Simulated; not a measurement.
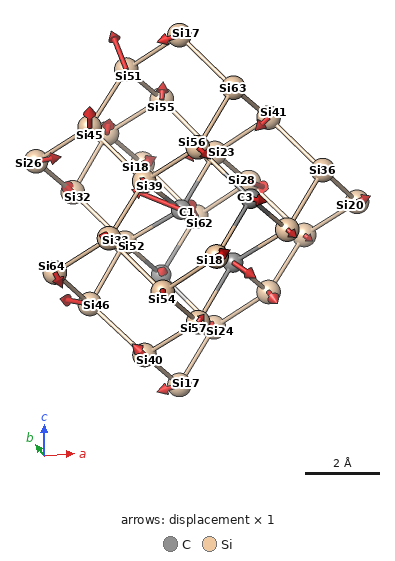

This is a relaxation of crystalline C16Si48 (a generated structure, set up in P1). The starting structure is drawn; red arrows show the displacements (the part carried along by the change of the cell is left out), at their true length.

Style: ball-and-stick. Shown: the atoms within 5.0 Å of the atom that moves most (axes of the cell of the calculation (origin shifted)), slightly off an axis.

These are results of an electronic-structure code, DFT, PBEsol, PAW, plane waves, not measurements. Settings: plane-wave cutoff 420 eV; k-point mesh 1 × 1 × 1; mesh shifted by (0.5, 0.5, 0.5); no spin polarisation; cell relaxed at fixed shape; force threshold 0.03 eV/Å; at most 80 steps.

Describe the change and its energy.

Answer. The energy falls by 31.912 eV per cell of the calculation in 39 geometry steps. Largest force component: 6.3 eV/Å at the start, 0.013 eV/Å at the end. The pressure goes from 7.45 to −0.04 GPa. The largest move relative to the cell is that of a C atom, 1.49 Å along [−3 1 1]. Largest moves by element: C 1.49 Å, Si 1.35 Å. Cell: a = b = c 9.926 → 9.771 Å (−1.6 %). Volume −4.6 %. Some distances before and after: C–C 2.114 → 4.314 Å, C–Si 4.187 → 2.022 Å, Si–Si 2.146 → 3.637 Å, Si–Si 3.508 → 2.340 Å. New near contacts form: C–Si (4.19 → 2.02 Å), Si–Si (3.52 → 2.49 Å). Near contacts open: Si–Si (2.15 → 3.64 Å), Si–Si (2.20 → 3.19 Å). Among the angles between lasting bonds that change: Si–C–Si 106.0° → 143.0°, Si–Si–Si 109.2° → 79.8°, Si–Si–Si 109.3° → 85.6°. The space group stays P1 (No. 1). The run took about 30 s of wall time on a shared GPU.
